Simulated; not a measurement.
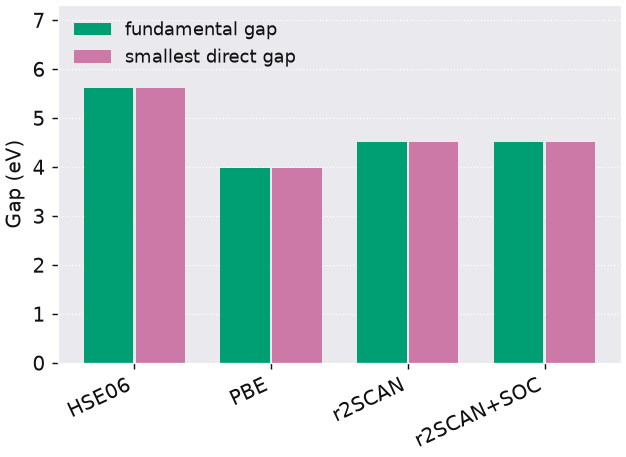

Gaps of HfO2, space group P4_2/mnm (No. 136), 6 atoms in the cell, rutile type, uniaxial (z) strain +1.0%, at several levels of theory on one cell (plane waves and PAW; edges over the mesh and the special points).

How does the gap depend on the level, and does its kind change?

In rising order: PBE 3.98 eV, r2SCAN+SOC 4.51 eV, r2SCAN 4.52 eV and HSE06 5.62 eV. It is direct at every level.

Timing: 4 timed runs behind this took 4.1 to 35 s of wall time each, on 2 threads of AMD EPYC 7R13 (Zen 3), plus one NVIDIA H100 GPU for 2 of the runs. Shared hosts; development build.
